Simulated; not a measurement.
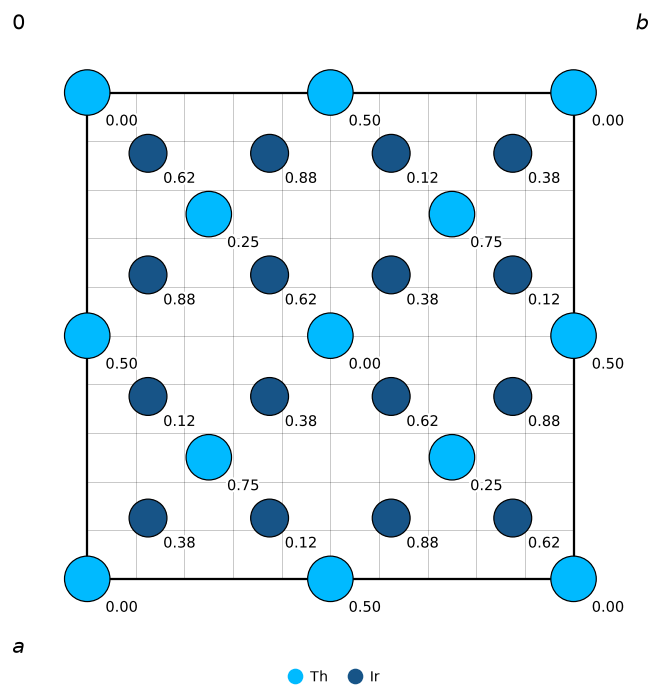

Plan of a unit cell projected along c (a down the page, b across); the numbers are heights as fractions of c, and atoms on the cell's edges are repeated. The grid marks tenths of a and b. Source: the input geometry of an electronic-structure calculation (not necessarily at equilibrium). The drawing is computed from the coordinates (standard cell, symmetry found to 0.002 Å).

a = 7.858 Å, b = 7.858 Å, c = 7.858 Å, α = 90.00°, β = 90.00°, γ = 90.00°.

What does the cell contain?

Answer. 8 Th, 16 Ir: ThIr2, Z = 8.

Which space group?

Answer. No. 227, Fd-3m, origin choice 1, face-centred cubic.

Give the independent sites, coordinates to two places.

Answer.
| atom | site | symmetry | x | y | z |
| --- | --- | --- | --- | --- | --- |
| Th | 8a | -43m | 0.25 | 0.25 | 0.25 |
| Ir | 16d | .-3m | 0.12 | 0.62 | 0.12 |

Timing: the PBE single point behind this (6 atoms in its input) took 2.1 s of wall time on 8 threads of AMD EPYC 7R43 (Zen 3), with a peak memory of 0.69 GiB. The host was shared with other jobs. The program was a development build.
